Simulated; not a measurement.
# AlGaO$_{3}$: band-structure calculation

- system: AlGaO$_{3}$ (10 atoms in the cell)
- method: DFT PBE, scalar-relativistic, plane waves, PAW, no spin polarisation

The structure was made by a generator, so it may or may not be a known phase. Figures and captions count atoms from 1; the log counts them from 0 in places.

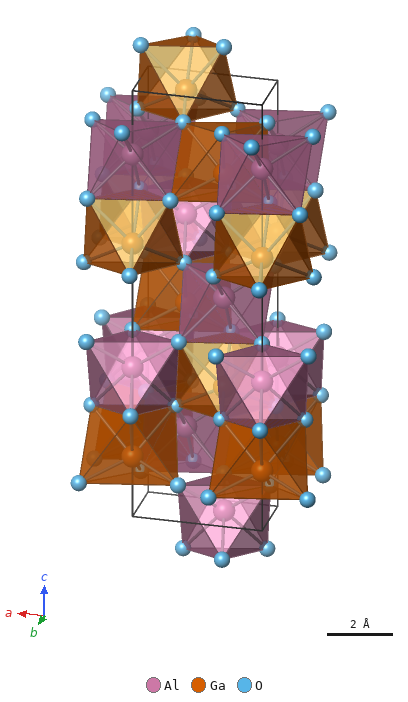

Figure 1. The structure as given in the input (polyhedral view of the cell 3 times as large as that of the calculation, set on its symmetry axes, seen at an oblique angle; polyhedra are completed across the faces of the cell).

### Key numbers

| quantity | value |
| --- | --- |
| outcome | converged |
| space group (tolerance 0.01 Å) | R3c (161) |
| electrons treated | 68 |
| free energy | −12054.6536 eV |
| Fermi energy | 9.976 eV |
| gap on the k-point mesh | 3.66 eV |
| gap on the band path | 3.65 eV |
| pressure | −0.01 GPa |
| largest force (length of the vector) | 0.005 eV/Å |
| hardware | 1 thread of Intel Xeon @ 2.50GHz (Skylake/Cascade Lake), 64 GiB of memory available, shared host |
| wall time | 3.6 min |
| peak memory | 0.63 GiB |

### The input
```yaml
crystal:
  lattice:
    - [2.4667299349, 1.4241671919, 4.4457947352]
    - [-2.4667299349, 1.4241671919, 4.4457947352]
    - [0.0, -2.8483343838, 4.4457947352]
  atoms:
    - { symbol: Al, position: [0.3505267743, 0.3505267743, 0.3505267743] }
    - { symbol: Al, position: [0.8505267743, 0.8505267743, 0.8505267743] }
    - { symbol: Ga, position: [0.1411272099, 0.1411272099, 0.1411272099] }
    - { symbol: Ga, position: [0.6411272099, 0.6411272099, 0.6411272099] }
    - { symbol: O, position: [0.233467442, 0.566511849, 0.9583667248] }
    - { symbol: O, position: [0.566511849, 0.9583667248, 0.233467442] }
    - { symbol: O, position: [0.9583667248, 0.233467442, 0.566511849] }
    - { symbol: O, position: [0.733467442, 0.4583667248, 0.066511849] }
    - { symbol: O, position: [0.4583667248, 0.066511849, 0.733467442] }
    - { symbol: O, position: [0.066511849, 0.733467442, 0.4583667248] }
basis:
  ecutwfc: 420
kpoints:
  mp_grid: { grid: [6, 6, 6] }
  band_path:
    path:
      - [[0.0, 0.0, 0.0], [-0.5, -0.5, -0.5], [-0.5, -0.2350786, -0.7649214]]
      - [[-0.2350786, 0.2350786, -0.5], [0.0, 0.0, -0.5], [0.0, 0.0, 0.0], [0.0, 0.3675393, -0.3675393]]
      - [[-0.3675393, 0.0, -0.6324607], [-0.5, 0.0, -0.5], [0.0, 0.0, 0.0]]
    npoints: 14
hamiltonian:
  xc: pbe
scf:
  occupations: { method: gaussian, width: 0.02 }
  n_extra_bands: 25
output:
  forces: true
  stress: true
  eigenvalues: true
  populations: true
  dos: { projected: true, de: 0.02, nscf_kmesh: { grid: [9, 9, 9] } }
  bader: true
```

Launch command:
```bash
dft run input.yaml --threads 1 --pin off --max-ram 2560MiB --backend cpu --events-out ev --progress --plain --runs-dir out
```

### Output
```
scf.n_extra_bands = 25 over 34 filled bands (N_el = 68.0): the run solves 59 bands
Engine: dft, x86_64-unknown-linux-gnu
Pseudopotentials: kind: paw
Pseudopotential: Al, paw, valence charge 3, recommended cutoff 420 eV (normal), Al.paw
Pseudopotential: Ga, paw, valence charge 13, recommended cutoff 420 eV (normal), Ga.paw
Pseudopotential: O, paw, valence charge 6, recommended cutoff 420 eV (normal), O.paw
Functional definition: PBE
  parameter kappa = 0.804
  parameter beta = 0.06672455060314922
  exchange = pbe_x(kappa = kappa, mu = beta*pi^2/3)
  correlation = pbe_c(beta = beta)
Crystal: 10 atoms, lattice volume = 93.709 Å³
Basis set: ecut = 420 eV, 1839 PW (Γ), exchange–correlation on 72×72×72 points (8 copies of the dense FFT grid, shifted against one another)
Bands: 59, of which v1, the nominal top of the filled ones, is band 34 counted from 1 (33 counted from 0)
Symmetry: 6 space group operations
Space group: R3c (ITA 161), of the structure as read, at distance tolerance 4.5e-5 Å
k-points: 32 of 216 (time reversal used)
Non-local potential: Al, projectors of the file, l = 0: 2, l = 1: 2, l = 2: 1
Non-local potential: Ga, projectors of the file, l = 0: 2, l = 1: 2, l = 2: 3, l = 3: 1
Non-local potential: O, projectors of the file, l = 0: 2, l = 1: 2, l = 2: 1
PAW form: soft (Blöchl's): semilocal exchange-correlation on the pseudo side does not see the compensation charge
PAW one-centre angular grid: Al, 110 points (default); XC on 64 Gauss nodes
PAW one-centre angular grid: Ga, 590 points (default); XC on 64 Gauss nodes
PAW one-centre angular grid: O, 110 points (default); XC on 64 Gauss nodes
Initial density: superposition of atomic densities (neutral atoms: chi_scale 0, normalization atom), corrected by the library's trained network
Initial wavefunctions: pseudopotential atomic-orbital guess
Functional: x = pbe(κ = 0.804, μ = 0.2195149727645171), c = pbe(β = 0.06672455060314922)
SCF iter   1: F=—  HF=-12054.651547 eV  |F-HF|=—  |Δ(HF+E_count)|=         —  Δρ=1.64e-3  dr2=1.03e-3  ethr=1.77e-3  ⟨swp⟩=5.9  Hψ=8352  notcnv=0  defer=111
preconditioner: auto → Resta (q_TF=auto, 2.586 Å⁻¹)  ε∞=3.1  [insulator: Δε(μ)=3.647 eV  Ē_g=21.614 eV  σ=0.020 eV  W_gap=1.00  n_scr=26 (ndim 8)  ℏωp=31.6 eV  f_vac=0.002  D(μ)=0.00/eV (n_scr^D=0)  ε∞_Penn≈3.1]
SCF iter   2: F=—  HF=-12054.652998 eV  |F-HF|=—  |Δ(HF+E_count)|=   1.45e-3  Δρ=8.39e-4  dr2=2.15e-4  ethr=1.51e-6  ⟨swp⟩=2.0  Hψ=3275  notcnv=0  defer=423
SCF iter   3: F=—  HF=-12054.653519 eV  |F-HF|=—  |Δ(HF+E_count)|=   5.20e-4  Δρ=2.27e-4  dr2=2.60e-5  ethr=3.16e-7  ⟨swp⟩=2.0  Hψ=2201  notcnv=0  defer=423
SCF iter   4: F=—  HF=-12054.653562 eV  |F-HF|=—  |Δ(HF+E_count)|=   4.29e-5  Δρ=7.04e-5  dr2=2.38e-6  ethr=3.82e-8  ⟨swp⟩=2.0  Hψ=2145  notcnv=0  defer=423
SCF iter   5: F=—  HF=-12054.653567 eV  |F-HF|=—  |Δ(HF+E_count)|=   4.79e-6  Δρ=1.20e-5  dr2=1.13e-7  ethr=3.51e-9  ⟨swp⟩=2.0  Hψ=2351  notcnv=0  defer=423
SCF iter   6: F=-12054.653567 eV  HF=-12054.653567 eV  |F-HF|=7.33e-9  |Δ(HF+E_count)|=   1.87e-7  Δρ=3.16e-6  dr2=1.21e-8  ethr=1.47e-10  ⟨swp⟩=10.3  Hψ=9458  notcnv=0
SCF 1 converged in 6 iterations: F = -12054.653567 eV  dr2 = 1.21e-8
  greatest PAW one-centre occupation: 0.998 electrons in one spin orbital (limit 2), on the Ga atom at site 2 (counted from 0), in its partial waves of l = 2
```

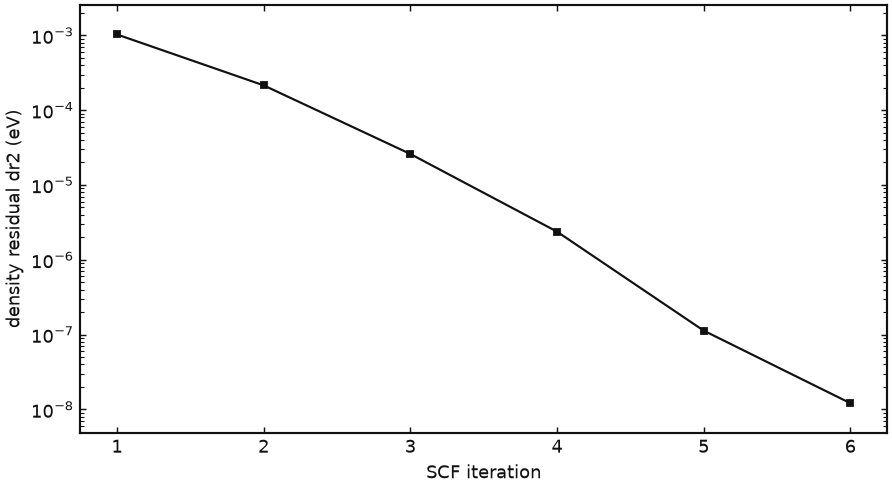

Figure 2. Convergence of the self-consistent field: density residual dr2 against the SCF iteration. The residual falls at every step.

```
NSCF: frozen V_eff on 101 k-points
NSCF: frozen V_eff on 85 k-points
SCF converged after 6 iterations
Free energy (F): -12054.653567 eV
Harris-Foulkes:  -12054.653567 eV  (|F-HF|=7.33e-9)
Internal energy: -12054.653567 eV  (E = F + TS)
E sigma→0 (E₀):  -12054.653567 eV
Fermi energy:    9.976016 eV
--- Per-component energies (eV) ---
  E_band       = 3.639812
  E_kinetic    = 1347.423014
  E_local      = -5693.650493  (includes V_loc(G=0)·N_el)
  E_nonlocal   = 1172.653686
  E_hartree    = 2500.047087
  E_xc         = -661.852933
  E_vxc        = -742.287518  (∫ρ·V_xc dr)
  E_paw        = -5882.859580  (= ΣΔE_a)
  E_vpaw       = -1080.607055  (= ΣTr[D̂ρ^β])
  E_aug_tail   = 0.014705  (compensation charges beyond the density's cutoff)
  E_ewald      = -4836.429052
  E_smearing   = -0.000000  (= −TS)
  E_closure    = -0.000000  (closes the sum)
  Σ components = -12054.653567   (vs F -12054.653567, Δ=0.00e0)
--- Forces (eV/Å), atoms counted from 1 ---
  atom   1  Al     0.00000000    -0.00000000    -0.00050130
  atom   2  Al    -0.00000000     0.00000000    -0.00050130
  atom   3  Ga    -0.00000000    -0.00000000     0.00476530
  atom   4  Ga     0.00000000    -0.00000000     0.00476530
  atom   5  O     -0.00039616    -0.00186358    -0.00142097
  atom   6  O     -0.00141583     0.00127487    -0.00142097
  atom   7  O      0.00181198     0.00058871    -0.00142097
  atom   8  O     -0.00181198     0.00058871    -0.00142097
  atom   9  O      0.00141583     0.00127487    -0.00142097
  atom  10  O      0.00039616    -0.00186358    -0.00142097
  max |Σ_I F_I| component: 2.17e-6 eV/Å
--- Stress (GPa, compression-positive) ---
        0.003549      -0.000000      -0.000000
       -0.000000       0.003549      -0.000000
       -0.000000      -0.000000      -0.040055
  P = ⅓ Tr σ = -0.0110 GPa (-0.110 kbar)
--- Band table (eV; the first three rows and the last of 32) ---
  k-point 0: bands = ["-10.7410", "-8.7123", "-8.6893", "-8.6893", "-8.3235", "-8.3235", "-4.5012", "-4.5012", "-4.3827", "-4.3398", "-4.3398", "-4.3095", "-4.2979", "-4.2979", "-3.7847", "-3.7847", "1.1909", "2.1524", "2.8794", "2.8794", "3.9014", "4.2426", "4.2426", "4.7190", "4.8462", "6.7082", "6.7082", "7.4041", "7.4041", "7.7396", "7.7396", "7.9456", "8.0596", "8.0596", "11.8045", "14.9314", "16.8031", "18.2014", "18.6255", "18.6255", "19.3624", "19.7594", "19.7594", "19.9197", "21.3059", "21.3059", "21.7341", "22.3766", "22.5443", "22.5443", "24.6574", "25.2291", "25.2291", "26.5214", "26.5214", "26.7543", "26.7901", "27.4430", "27.4430"]
  k-point 1: bands = ["-10.6134", "-8.8335", "-8.6809", "-8.6807", "-8.3802", "-8.3600", "-4.5049", "-4.4847", "-4.3919", "-4.3435", "-4.3203", "-4.3146", "-4.2949", "-4.2671", "-3.8538", "-3.8295", "1.3060", "2.0625", "2.5954", "3.4162", "3.5346", "4.1169", "4.8339", "5.2197", "5.4133", "6.3236", "6.6091", "7.0694", "7.2420", "7.3549", "7.5619", "7.8060", "8.0279", "8.0882", "12.4634", "15.1300", "16.6394", "17.7631", "18.4929", "18.7222", "19.4836", "19.4840", "20.0981", "20.2386", "20.9823", "21.3453", "21.7661", "22.1345", "22.4307", "22.5963", "23.8669", "25.1919", "25.5447", "25.6370", "26.1339", "26.1838", "27.1250", "27.3009", "27.7198"]
  k-point 2: bands = ["-10.2547", "-9.2102", "-8.6545", "-8.6459", "-8.4798", "-8.4456", "-4.4962", "-4.4476", "-4.4115", "-4.3494", "-4.3383", "-4.3253", "-4.2344", "-4.1864", "-3.9981", "-3.9431", "1.5426", "2.1256", "2.3513", "3.4378", "4.0825", "4.6142", "5.0831", "5.7246", "5.8258", "5.9075", "6.4385", "6.4775", "6.9293", "6.9738", "7.4566", "7.6158", "7.9246", "8.0224", "13.6002", "15.0575", "16.5093", "17.4994", "18.1836", "18.2792", "19.4661", "19.5221", "20.3712", "20.5271", "20.6865", "21.3584", "21.6412", "21.8940", "22.4038", "22.8247", "23.5268", "23.8591", "24.5978", "25.0202", "25.6144", "26.4263", "27.5031", "27.6015", "27.9219"]
  k-point 31: bands = ["-9.8524", "-9.8524", "-8.5205", "-8.5205", "-8.5205", "-8.5205", "-4.3833", "-4.3833", "-4.3833", "-4.3833", "-4.3705", "-4.3705", "-4.1018", "-4.1018", "-4.1018", "-4.1018", "2.3317", "2.3317", "3.9933", "3.9933", "4.0507", "4.0507", "4.0507", "4.0507", "5.8277", "5.8277", "6.4023", "6.4023", "6.4023", "6.4023", "7.8359", "7.8359", "7.8359", "7.8359", "14.3773", "14.3773", "17.0736", "17.0736", "19.1066", "19.1066", "19.8535", "19.8535", "19.8535", "19.8535", "21.7700", "21.7700", "21.7700", "21.7700", "22.3862", "22.3862", "23.5805", "23.5805", "25.0000", "25.0000", "25.0000", "25.0000", "28.9194", "28.9194", "28.9194"]
--- Löwdin populations: 10 sites ---
  site symbol       q [e]
     0     Al      1.7226
     1     Al      1.7226
     2     Ga     11.9868
     3     Ga     11.9868
     4      O      6.7118
     5      O      6.7118
     6      O      6.7118
     7      O      6.7118
     8      O      6.7118
     9      O      6.7118
  spilling = 0.004563 (of n_electrons = 68.000000)
--- Bader charges: 10 sites ---
  site symbol  charge [e]  shift [e]
     0     Al      2.5468     0.0016
     1     Al      2.5468     0.0016
     2     Ga      1.8874     0.0108
     3     Ga      1.8874     0.0108
     4      O     -1.4781     0.0031
     5      O     -1.4781     0.0031
     6      O     -1.4781     0.0031
     7      O     -1.4781     0.0031
     8      O     -1.4781     0.0031
     9      O     -1.4781     0.0031
  estimated error of the sums over rays = 4.7e-4 e
```

### File bader_charges.tsv
```
# site	symbol	x_ang	y_ang	z_ang	partial_charge_e	electrons	volume_ang3	relative_density_drop	shared_charge_e	partial_wave_shift_e
# quadrature_error_electrons = 4.7e-4
0	Al	0.0000	0.0000	4.6751	2.54680	10.45320	3.38	-	2.54680	0.00161
1	Al	0.0000	0.0000	11.3438	2.54680	10.45320	3.38	-	2.54680	0.00161
2	Ga	0.0000	0.0000	1.8823	1.88740	29.11260	7.64	-	1.88740	0.01078
3	Ga	0.0000	0.0000	8.5510	1.88739	29.11261	7.64	-	1.88739	0.01078
4	O	-0.8215	-1.5904	7.8172	-1.47807	9.47807	11.94	-	-1.47807	0.00306
5	O	-0.9666	1.5067	7.8172	-1.47807	9.47807	11.94	-	-1.47807	0.00306
6	O	1.7881	0.0838	7.8172	-1.47807	9.47807	11.94	-	-1.47807	0.00306
7	O	0.6786	1.5079	5.5943	-1.47806	9.47806	11.94	-	-1.47806	0.00306
8	O	0.9666	-1.3416	5.5943	-1.47806	9.47806	11.94	-	-1.47806	0.00306
9	O	-1.6452	-0.1663	5.5943	-1.47806	9.47806	11.94	-	-1.47806	0.00306
```

### File populations.tsv
```
# site	symbol	l	j	q
# orbitals = lowdin
# n_electrons = 68.000000
# spilling = 0.004563
0	Al	0_3S	-	0.501677
0	Al	1_3P	-	1.220888
1	Al	0_3S	-	0.501677
1	Al	1_3P	-	1.220888
2	Ga	0_4S	-	0.732147
2	Ga	1_4P	-	1.263611
2	Ga	2_3D	-	9.991010
3	Ga	0_4S	-	0.732147
3	Ga	1_4P	-	1.263611
3	Ga	2_3D	-	9.991010
4	O	0_2S	-	1.645438
4	O	1_2P	-	5.066405
5	O	0_2S	-	1.645438
5	O	1_2P	-	5.066405
6	O	0_2S	-	1.645438
6	O	1_2P	-	5.066405
7	O	0_2S	-	1.645438
7	O	1_2P	-	5.066405
8	O	0_2S	-	1.645438
8	O	1_2P	-	5.066405
9	O	0_2S	-	1.645438
9	O	1_2P	-	5.066405
```

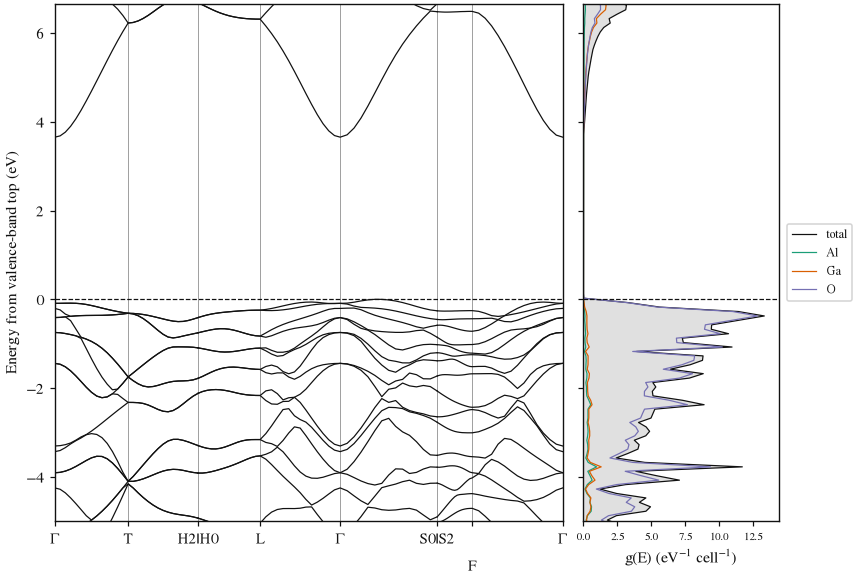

Figure 3. Band structure along Γ–T–H2|H0–L–Γ–S0|S2–F–Γ and density of states (projected on Löwdin-orthogonalised atomic shells), with energies from the valence-band top. There is a gap of 3.65 eV on this path, indirect, from between Γ and S0 to Γ.

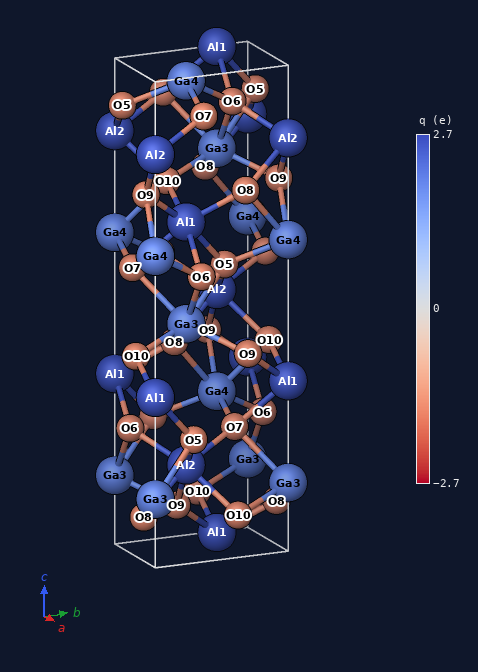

Figure 4. Bader charges, as the colour of each atom (ball-and-stick view of the cell 3 times as large as that of the calculation, set on its symmetry axes, seen slightly off an axis; atoms are numbered from 1 in the order of the input). By element: Al +2.55, Ga +1.89 and O −1.48 e.
